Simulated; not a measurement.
# ScCl (P1): convergence with smearing width

Aim: find how far smearing width must go before the results for ScCl settle, at r2SCAN. This setting moves, with any that are tied to it; all else stays.

Program: an electronic-structure code. These are calculated values, not measurements. Logs are shortened: lines on timing, memory, paths and dates and some standing lists are left out, and cuts for length are marked.

## 1. The cell of the first run

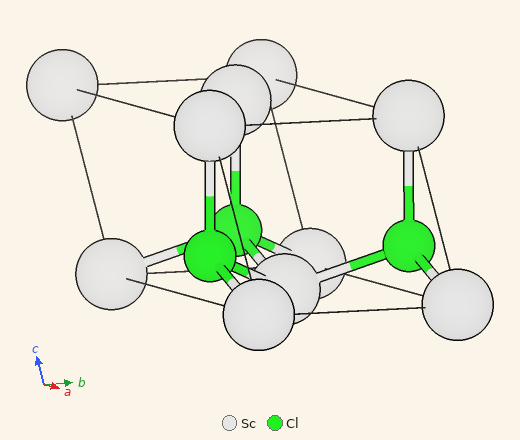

The structure, seen slightly off an axis (scandium white, chlorine green).

The cell was built by a generator and needn't be a form met in nature.

The cell isn't the ideal one: atoms moved at random, drawn with an rms of 0.05 Å.

## 2. With smearing width 0.3 eV

Input file input.yaml:

```yaml
crystal:
  lattice:
    - [0.0, 2.78714762, 2.78714762]
    - [2.78714762, 0.0, 2.78714762]
    - [2.78714762, 2.78714762, 0.0]
  atoms:
    - { symbol: Sc, position: [0.001008, 0.004605, -0.014873] }
    - { symbol: Cl, position: [0.24283, 0.264787, 0.239159] }
hamiltonian:
  xc: r2scan
  pseudopotentials: { kind: nc, accuracy: stringent }
kpoints:
  mp_grid: { grid: [6, 6, 6] }
scf:
  occupations: { method: methfessel_paxton, width: 0.3 }
output:
  forces: true
  stress: true
  eigenvalues: true
```

Potentials or basis: PseudoDojo stringent (PBE files).

Run with:

```sh
> dft run input.yaml --threads 2 --pin off --max-ram 5632MiB --backend cpu --events-out ev --progress --plain --runs-dir out
```

It took 19 s on 2 threads of Arm Neoverse V2, shared host; peak memory 0.71 GiB.

What came out:

| Quantity | Value |
| --- | --- |
| Free energy | -1778.8575 eV |
| Pressure | 7.9 GPa |
| Largest force | 0.224 eV/Å |
| Band gap on the k mesh | none (metal or under the smearing width) |

## 3. With smearing width 0.2 eV

input.yaml: that of step 2 with these lines changed.

```diff
@@ -14,3 +14,3 @@
 scf:
-  occupations: { method: methfessel_paxton, width: 0.3 }
+  occupations: { method: methfessel_paxton, width: 0.2 }
 output:
```

Potentials or basis: PseudoDojo stringent (PBE files).

Run with:

```sh
> dft run input.yaml --threads 2 --pin off --max-ram 5632MiB --backend cpu --events-out ev --progress --plain --runs-dir out
```

It took 19 s on 2 threads of Arm Neoverse V2, shared host; peak memory 0.71 GiB.

What came out:

```
Free energy            : -1778.8570 eV
Pressure               : 7.8 GPa
Largest force          : 0.245 eV/Å
Band gap on the k mesh : none (metal or under the smearing width)
```

## 4. With smearing width 0.15 eV

input.yaml: that of step 3 with these lines changed.

```diff
@@ -14,3 +14,3 @@
 scf:
-  occupations: { method: methfessel_paxton, width: 0.2 }
+  occupations: { method: methfessel_paxton, width: 0.15 }
 output:
```

Run with:

```sh
> dft run input.yaml --threads 2 --pin off --max-ram 5632MiB --backend cpu --events-out ev --progress --plain --runs-dir out
```

Run time: 19 s. Hardware: 2 threads of Arm Neoverse V2, shared host; peak memory 0.71 GiB.

Results:

| Item | Value |
| --- | --- |
| Free energy | -1778.8560 eV |
| Pressure | 7.8 GPa |
| Largest force | 0.256 eV/Å |
| Band gap on the k mesh | none (metal or under the smearing width) |

## 5. With smearing width 0.1 eV

input.yaml: that of step 4 with these lines changed.

```diff
@@ -14,3 +14,3 @@
 scf:
-  occupations: { method: methfessel_paxton, width: 0.15 }
+  occupations: { method: methfessel_paxton, width: 0.1 }
 output:
```

Run with:

```sh
> dft run input.yaml --threads 2 --pin off --max-ram 5632MiB --backend cpu --events-out ev --progress --plain --runs-dir out
```

Wall time 19 s (2 threads of Arm Neoverse V2, shared host); peak memory 0.71 GiB.

Results:

| Quantity | Value |
| --- | --- |
| Free energy | -1778.8547 eV |
| Pressure | 7.8 GPa |
| Largest force | 0.264 eV/Å |
| Band gap on the k mesh | none (metal or under the smearing width) |

## 6. With smearing width 0.05 eV

input.yaml: that of step 5 with these lines changed.

```diff
@@ -14,3 +14,3 @@
 scf:
-  occupations: { method: methfessel_paxton, width: 0.1 }
+  occupations: { method: methfessel_paxton, width: 0.05 }
 output:
```

Potentials or basis: PseudoDojo stringent (PBE files).

Run with:

```sh
> dft run input.yaml --threads 2 --pin off --max-ram 5632MiB --backend cpu --events-out ev --progress --plain --runs-dir out
```

Wall time 18 s (2 threads of Arm Neoverse V2, shared host); peak memory 0.71 GiB.

It converged, with:

```yaml
Free_energy: -1778.8537 eV
Pressure: 7.8 GPa
Largest_force: 0.271 eV/Å
Band_gap_on_the_k_mesh: none (metal or under the smearing width)
```

## 7. With smearing width 0.025 eV

input.yaml: that of step 6 with these lines changed.

```diff
@@ -14,3 +14,3 @@
 scf:
-  occupations: { method: methfessel_paxton, width: 0.05 }
+  occupations: { method: methfessel_paxton, width: 0.025 }
 output:
```

Run with:

```sh
> dft run input.yaml --threads 2 --pin off --max-ram 5632MiB --backend cpu --events-out ev --progress --plain --runs-dir out
```

It took 19 s on 2 threads of Arm Neoverse V2, shared host; peak memory 0.71 GiB.

Results (log left out):

- Free energy: -1778.8537 eV
- Pressure: 7.8 GPa
- Largest force: 0.266 eV/Å
- Band gap on the k mesh: none (metal or under the smearing width)

## 8. With smearing width 0.01 eV

input.yaml: that of step 7 with these lines changed.

```diff
@@ -14,3 +14,3 @@
 scf:
-  occupations: { method: methfessel_paxton, width: 0.025 }
+  occupations: { method: methfessel_paxton, width: 0.01 }
 output:
```

Run with:

```sh
> dft run input.yaml --threads 2 --pin off --max-ram 5632MiB --backend cpu --events-out ev --progress --plain --runs-dir out
```

Run time: 21 s. Hardware: 2 threads of Arm Neoverse V2, shared host; peak memory 0.71 GiB.

It converged, with:

```
Free energy            : -1778.8537 eV
Pressure               : 7.8 GPa
Largest force          : 0.271 eV/Å
Band gap on the k mesh : none (metal or under the smearing width)
```

## 9. With smearing width 0.005 eV

input.yaml: that of step 8 with these lines changed.

```diff
@@ -14,3 +14,3 @@
 scf:
-  occupations: { method: methfessel_paxton, width: 0.01 }
+  occupations: { method: methfessel_paxton, width: 0.005 }
 output:
```

Potentials or basis: PseudoDojo stringent (PBE files).

Run with:

```sh
> dft run input.yaml --threads 2 --pin off --max-ram 5632MiB --backend cpu --events-out ev --progress --plain --runs-dir out
```

The log of the run:

```text
Warning: The stringent table, which hamiltonian.pseudopotentials names, holds the potential of the library's standard table for Sc, Cl (one content_sha256, or a second file that the publisher made of the same generator input, which states another). The run takes no other species from the library, so that hamiltonian.pseudopotentials.accuracy: standard would change no potential of it. The deck needs no change, but a comparison with a run at hamiltonian.pseudopotentials.accuracy: standard does not test the potential of Sc, Cl. With hamiltonian.pseudopotentials.accuracy and source left out a run reads another potential of Sc, Cl, from this project's own files. To test it, run on another potential, such as that of hamiltonian.pseudopotentials: {kind: paw}
Warning: hamiltonian.xc reads the kinetic-energy density τ on the library's norm-conserving files, and those of Sc, Cl were made for PBE. This build holds files of Sc, Cl that were made for r²SCAN, which a deck under this functional can read where it names no table (hamiltonian.pseudopotentials.accuracy or source), types no xc_functional and has no exact exchange, max_exx_coeff or level of output.embedding that keeps them out. To compare such runs, type hamiltonian.pseudopotentials: {kind: paw, frozen_core: stored} on both or, where PAW refuses one, {kind: nc, accuracy: standard}
Warning: RAYON_NUM_THREADS=2 ignored (pool sized by the plan → 2); use --threads N
Engine: dft, aarch64-unknown-linux-gnu
Pseudopotentials: kind: nc
Pseudopotential: Sc, nc, valence charge 11, recommended cutoff 1061.244064 eV (normal), Sc.nc.paw (PseudoDojo's, or run here from an input of PseudoDojo's; its table is named by hamiltonian.pseudopotentials.accuracy)
Pseudopotential: Cl, nc, valence charge 7, recommended cutoff 789.130201 eV (normal), Cl.nc.paw (PseudoDojo's, or run here from an input of PseudoDojo's; its table is named by hamiltonian.pseudopotentials.accuracy)
Functional definition: r2SCAN
  parameter k0 = 0.174
  parameter k1 = 0.065
  parameter a1 = 4.9479
  exchange = r2scan_x(k0 = k0, k1 = k1, a1 = a1)
  correlation = r2scan_c
Crystal: 2 atoms, lattice volume = 43.302 Å³
Basis set: ecut = 1061.244064 eV, 3479 PW (Γ), exchange–correlation on 180×180×180 points (64 copies of the dense FFT grid, shifted against one another)
Bands: 13, of which v1, the nominal top of the filled ones, is band 9 counted from 1 (8 counted from 0)
Symmetry: 1 space group operations
Space group: P1 (ITA 1), of the structure as read, at distance tolerance 3.5e-5 Å
k-points: 112 of 216 (time reversal used)
Non-local potential: Sc, projectors of the file, l = 0: 2, l = 1: 2, l = 2: 2
Non-local potential: Cl, projectors of the file, l = 0: 2, l = 1: 2, l = 2: 2
Initial density: superposition of atomic densities (chi_scale 0.1, normalization cell, long waves kept (reshape's long-wave potential 0.00 eV rms))
Initial wavefunctions: pseudopotential atomic-orbital guess
Functional: x = r2scan, c = r2scan; τ floored in thin density (d = 2e-4 eV/Å³)
SCF iter   1: F=—  HF=-1780.117740 eV  |F-HF|=—  |Δ(HF+E_count)|=         —  Δρ=9.02e-2  dr2=5.19e0  dr2_τ=2.19e0  ethr=3.10e-3  ⟨swp⟩=6.3  Hψ=10680  notcnv=0
preconditioner: auto → Kerker (q_TF=auto, 2.357 Å⁻¹)  [metal: Δε(μ)=0.001 eV  Ē_g=6.223 eV  σ=0.005 eV  W_gap=0.09  n_scr=14 (ndim 8)  ℏωp=16.0 eV  f_vac=0.000  D(μ)=7.51/eV (n_scr^D=136)]
SCF iter   2: F=—  HF=-1778.878466 eV  |F-HF|=—  |Δ(HF+E_count)|=    1.24e0  S|Δr|=    0.00e0  Δρ=2.27e-2  dr2=3.48e-1  dr2_τ=1.19e0  ethr=3.10e-3  ⟨swp⟩=3.1  Hψ=4149  notcnv=0  defer=17
preconditioner: auto → none  [insulator: Δε(μ)=0.006 eV  Ē_g=7.537 eV  σ=0.005 eV  W_gap=0.82  n_scr=14 (ndim 8)  ℏωp=16.0 eV  f_vac=0.000  D(μ)=3.39/eV (n_scr^D=50)  ε∞_Penn≈5.5]
SCF iter   3: F=—  HF=-1778.847663 eV  |F-HF|=—  |Δ(HF+E_count)|=   3.08e-2  S|Δr|=    0.00e0  Δρ=8.37e-3  dr2=3.02e-2  dr2_τ=5.28e-3  ethr=1.93e-3  ⟨swp⟩=2.5  Hψ=2762  notcnv=0  defer=18
SCF iter   4: F=—  HF=-1778.854863 eV  |F-HF|=—  |Δ(HF+E_count)|=   7.20e-3  S|Δr|=    0.00e0  Δρ=2.76e-3  dr2=4.58e-3  dr2_τ=5.77e-3  ethr=1.68e-4  ⟨swp⟩=3.0  Hψ=2698  notcnv=0  defer=9
SCF iter   5: F=—  HF=-1778.853709 eV  |F-HF|=—  |Δ(HF+E_count)|=   1.15e-3  S|Δr|=    0.00e0  Δρ=1.13e-3  dr2=7.26e-4  dr2_τ=6.28e-4  ethr=2.54e-5  ⟨swp⟩=3.3  Hψ=2452  notcnv=0  defer=10
SCF iter   6: F=—  HF=-1778.853676 eV  |F-HF|=—  |Δ(HF+E_count)|=   3.26e-5  S|Δr|=    0.00e0  Δρ=9.26e-4  dr2=4.64e-4  dr2_τ=3.21e-4  ethr=4.03e-6  ⟨swp⟩=4.0  Hψ=3362  notcnv=0  defer=10
SCF iter   7: F=—  HF=-1778.853603 eV  |F-HF|=—  |Δ(HF+E_count)|=   7.32e-5  S|Δr|=    0.00e0  Δρ=2.67e-4  dr2=4.23e-5  dr2_τ=2.23e-6  ethr=2.58e-6  ⟨swp⟩=2.2  Hψ=2008  notcnv=0  defer=10
SCF iter   8: F=—  HF=-1778.853652 eV  |F-HF|=—  |Δ(HF+E_count)|=   4.89e-5  S|Δr|=    0.00e0  Δρ=3.05e-5  dr2=4.41e-7  dr2_τ=3.57e-7  ethr=2.35e-7  ⟨swp⟩=2.1  Hψ=1727  notcnv=0  defer=9
SCF iter   9: F=—  HF=-1778.853652 eV  |F-HF|=—  |Δ(HF+E_count)|=   2.62e-7  S|Δr|=    0.00e0  Δρ=2.13e-5  dr2=1.72e-7  dr2_τ=1.32e-7  ethr=5.56e-10  ⟨swp⟩=8.8  Hψ=9229  notcnv=0
SCF iter  10: F=-1778.853652 eV  HF=-1778.853652 eV  |F-HF|=4.31e-8  |Δ(HF+E_count)|=   9.27e-9  S|Δr|=    0.00e0  Δρ=1.26e-5  dr2=7.16e-8  dr2_τ=6.83e-9  ethr=5.56e-10  ⟨swp⟩=5.1  Hψ=5533  notcnv=0
SCF 1 converged in 10 iterations: F = -1778.853652 eV  dr2 = 7.16e-8
SCF converged after 10 iterations
Stability not checked: this state was not tested for a lower state beside it, because cold or Methfessel-Paxton smearing, or corrected tetrahedra, fill the levels in a way that the test cannot read (fill_not_monotonic; see scf.lower_state_search)
Free energy (F): -1778.853652 eV
Harris-Foulkes:  -1778.853652 eV  (|F-HF|=4.31e-8)
Internal energy: -1778.853639 eV  (E = F + TS)
E sigma→0 (E₀):  -1778.853649 eV
Entropy (-TS):   -0.000013 eV (-0.007 meV/atom)
Fermi energy:    10.150452 eV
Step filling:    the computed levels leave a gap of 0.0002 eV = 0.0 smearing widths at the electron count; against every level under it full and every level over it empty, smearing changes F+E_penalty+E_count by -0.020 meV and its σ→0 estimate by -0.016 meV
--- Per-component energies (eV) ---
  E_band       = -199.880037
  E_kinetic    = 646.998660
  E_local      = -1430.269890  (includes V_loc(G=0)·N_el)
  E_nonlocal   = 125.541728
  E_hartree    = 405.198846
  E_xc         = -360.189114
  E_vxc        = -376.063525  (∫ρ·V_xc dr)
  E_vtau       = 23.508820  (kinetic-family band-sum trace: ∫τ·v_τ [+ j·A + Jᵃ·Aᵃ] dr)
  E_ewald      = -1166.133869
  E_smearing   = -0.000013  (= −TS)
  E_closure    = -0.000000  (closes the sum)
  Σ components = -1778.853652   (vs F -1778.853652, Δ=0.00e0)
--- Forces (eV/Å), atoms counted from 1 ---
  atom   1  Sc     0.24448751    -0.09054308     0.06847594
  atom   2  Cl    -0.24448935     0.09053676    -0.06848592
  max |Σ_I F_I| component: 9.98e-6 eV/Å
--- Stress (GPa, compression-positive) ---
        7.755416      -0.308990       0.570988
       -0.308990       7.787273      -1.926200
        0.570988      -1.926200       7.789239
  P = ⅓ Tr σ = 7.7773 GPa (77.773 kbar)
--- Band table (eV; the first three rows and the last of 112) ---
  k-point 0: bands = ["-43.0019", "-20.5538", "-20.5374", "-20.5297", "-10.4688", "1.9726", "2.0160", "2.0573", "8.7920", "10.7452", "10.7505", "12.9770", "13.1010"]
  k-point 1: bands = ["-43.0000", "-20.5831", "-20.5484", "-20.5336", "-10.3671", "1.7199", "2.0454", "2.0948", "9.5598", "10.5874", "10.5907", "12.7835", "13.0962"]
  k-point 2: bands = ["-42.9962", "-20.6526", "-20.5579", "-20.5413", "-10.1661", "1.3255", "2.1466", "2.1627", "10.4009", "10.6018", "10.6652", "12.5289", "12.6447"]
  k-point 111: bands = ["-42.9944", "-20.6702", "-20.5691", "-20.5485", "-10.0826", "1.1890", "2.1532", "2.1543", "10.4412", "10.9082", "11.0470", "12.0825", "12.0940"]
```

Wall time 22 s (2 threads of Arm Neoverse V2, shared host); peak memory 0.71 GiB.

Results:

| Quantity | Value |
| --- | --- |
| Free energy | -1778.8537 eV |
| Pressure | 7.8 GPa |
| Largest force | 0.270 eV/Å |
| Band gap on the k mesh | none (metal or under the smearing width) |

## 10. The series at a glance

```tsv
smearing width	energy less the tightest run, at zero smearing (meV/atom)	pressure (GPa)	largest force (eV/Å)	SCF cycles	CPU time (s)	peak memory (GiB)
0.3 eV	-2.17	7.86	0.224	8	37	0.71
0.2 eV	-1.30	7.85	0.245	8	38	0.71
0.15 eV	-0.73	7.84	0.256	8	37	0.71
0.1 eV	-0.17	7.83	0.264	8	37	0.71
0.05 eV	0.02	7.80	0.271	8	36	0.71
0.025 eV	-0.02	7.79	0.266	8	37	0.71
0.01 eV	0.00	7.77	0.271	10	42	0.71
0.005 eV	0.00	7.78	0.270	10	43	0.71
```

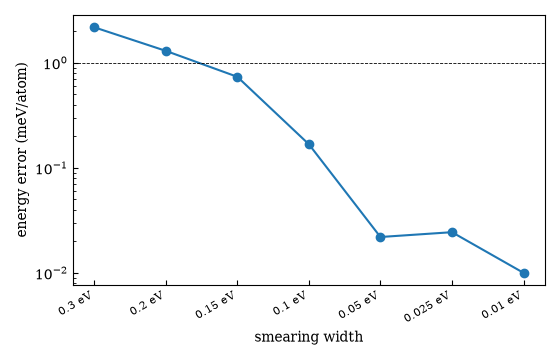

Size of the energy error against the tightest run, which is left out; errors under 0.01 meV/atom are drawn at 0.01, and the dashed line marks 1 meV/atom.

Against the tightest run, the energy stays within 1 meV/atom from 0.15 eV on; the pressure stays within 0.1 GPa from 0.3 eV on; the largest force stays within 0.005 eV/Å from 0.05 eV on. Narrower smearing needs a denser k mesh, so at a fixed mesh the narrowest width isn't the most accurate. The tightest run that finished is the yardstick and may itself not be fully converged.

Caveats: the meta-GGA runs on potentials made for a GGA; the potentials were made for another functional, which shifts forces and pressure.
